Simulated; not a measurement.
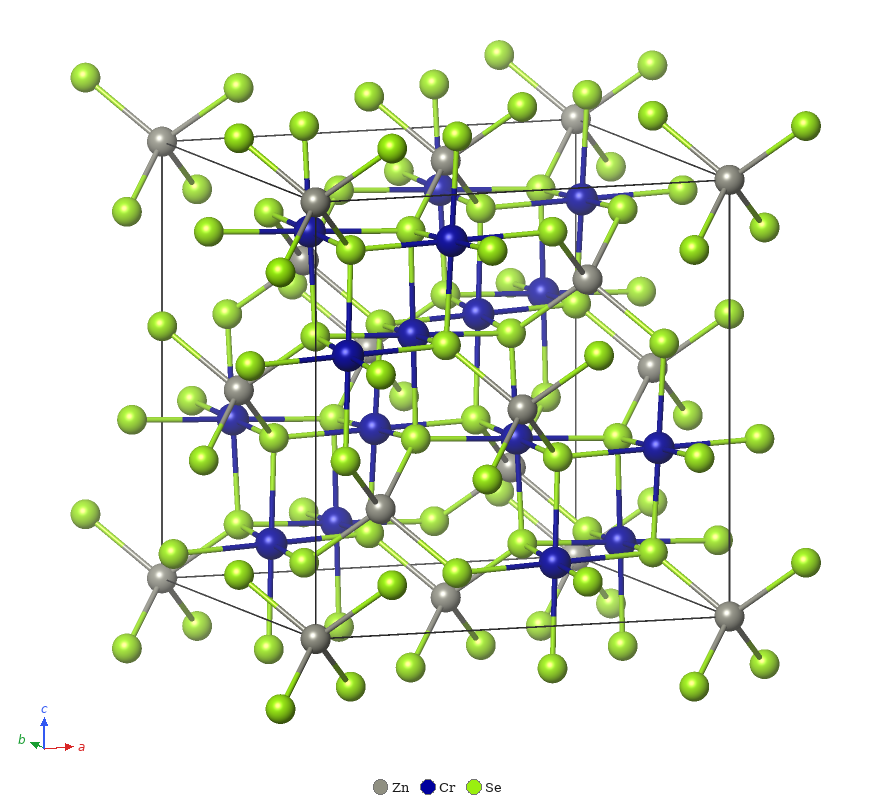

The figure gives a ball-and-stick picture of the atoms, viewed slightly off an axis. The outline marks the conventional unit cell. A few atoms beyond the faces are included.

Cell parameters: a = 10.440 Å, b = 10.440 Å, c = 10.440 Å, α = 90.00°, β = 90.00°, γ = 90.00°.

The composition is ZnCr2Se4.

### Give the crystal system and centring.

Face-centred cubic.

### What is the Hermann-Mauguin symbol of the space group?

Fd-3m (No. 227), with Zn on 8a, Cr on 16d and Se on 32e.

### How many neighbours does Cr have, and of what kind?

Each Cr has six Se in a distorted octahedral arrangement at about 2.5 Å.

### Describe the connectivity.

The bonds build a three-dimensional framework.

Starting structure: a structure as deposited in the Crystallography Open Database. Earlier steps of the study may have refined or changed the cell and positions. A calculation with the program used it as input.

Cost: a run of the calculation behind this (14 atoms in its input) took 63 s (wall time) on 4 threads of AMD EPYC 7R43 (Zen 3), with a peak memory of 2.1 GiB. The host was shared, and the program was a development build.
